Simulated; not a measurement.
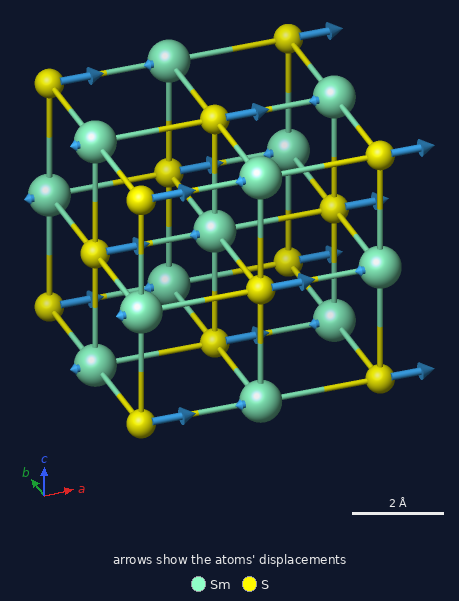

One vibrational mode of crystalline SmS (a generated structure) at the zone centre. Displacements are drawn as blue arrows; their common scale and sign are arbitrary. Style: ball-and-stick. Shown: the conventional cell (4 times the calculation's cell), from a free direction. Lengths and directions refer to the drawn axes.

The calculation used DFT PBE, scalar-relativistic, plane waves, PAW; 4f electrons in the core of a trivalent norm-conserving potential.

Input
```yaml
crystal:
  lattice:
    - [0.0, 2.8299685335, 2.8299685335]
    - [2.8299685335, 0.0, 2.8299685335]
    - [2.8299685335, 2.8299685335, 0.0]
  atoms:
    - { symbol: Sm, position: [0.5, 0.5, 0.5] }
    - { symbol: S, position: [0.0, 0.0, 0.0] }
basis:
  ecutwfc: 690
kpoints:
  mp_grid: { grid: [18, 18, 18] }
hamiltonian:
  xc: pbe
  pseudopotentials:
    kind: paw
    paw: { Sm: "pseudopotentials/pbe/nc/lanthanide_3plus/Sm.nc.paw" }
scf:
  occupations: { method: fermi_dirac, width: 0.15 }
output:
  eigenvalues: true
phonons:
  method: dfpt
  eigenvectors: true
```

Run as
```bash
dft run input.yaml --threads 1 --pin off --max-ram 2560MiB --backend cpu --events-out ev --progress --plain --runs-dir out
```

The frequencies depend somewhat on the k-mesh and the smearing.

Describe the mode and give its frequency.

Answer. This is the T₁u mode (triply degenerate; one member of the set is drawn) at 31.9 meV, the only optical level, infrared-active by symmetry. The S sublattice moves against the Sm sublattice, along a; it stretches short S–Sm bonds (2.83 Å); the kinetic energy is shared as S 82 %, Sm 18 %. In this calculation the crystal has no gap, so free carriers would screen its infrared response.

Run time: the PBE phonon run behind this took 4.8 min of wall time on one thread of Arm Neoverse N1, with a peak memory of 1.6 GiB. The host was shared, so the time is rough. The program was a development build.
